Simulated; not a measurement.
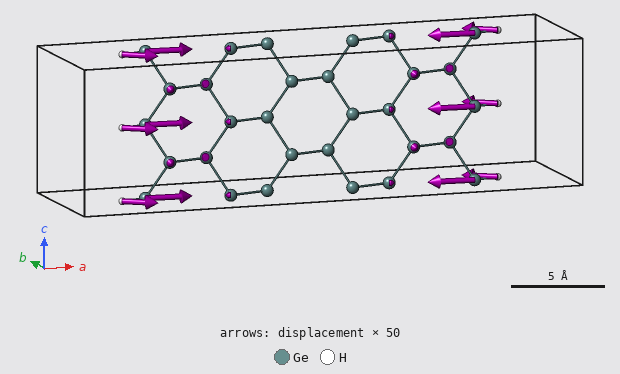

This is a relaxation of a wire of composition Ge$_{6}$H. The starting structure is drawn; purple arrows show the displacements, magnified 50 times.

The picture is a ball-and-stick view of the 2 repeat of the cell, with the vacuum cut short, seen slightly off an axis.

Case: zigzag ribbon, 6 formula units a period, edges capped with H, edge spins parallel.

All numbers below come from DFT PBE, scalar-relativistic, plane waves, PAW. Set-up: plane-wave cutoff 420 eV; k-point mesh 1 × 1 × 22; occupations gaussian; smearing width 0.05 eV; collinear spin; cell relaxed at fixed a, b, alpha, beta, gamma; force threshold 0.02 eV/Å; at most 45 steps.

### What did the optimiser do to the structure, and how much energy did it gain?

After 2 accepted moves (3 points after the start) the energy has fallen by 29.3 meV per cell of the calculation. The largest force component goes from 0.68 to 0.0091 eV/Å. At 1 point the geometry stayed and the basis and grid were re-selected for the new cell (energy shift of 0.1 meV per cell of the calculation at most each time). The largest moves relative to the layer's centre, 0.053 Å, are those of Ge atoms. By element the largest moves are Ge 0.053 Å, H 0.041 Å. Along the periodic axis the drawn cell goes c 8.088 → 8.081 Å (−0.1 %). Some distances before and after: Ge–Ge 2.431 → 2.405 Å, Ge–H 1.540 → 1.565 Å, Ge–Ge 2.431 → 2.437 Å. The run took 4 min on 4 threads of Intel(R) Xeon(R) 6975P-C (Granite Rapids), with other jobs on the host, peak memory 4.4 GiB.

Limits of the set-up: the k-point mesh may be coarse for a cell with partly filled bands.
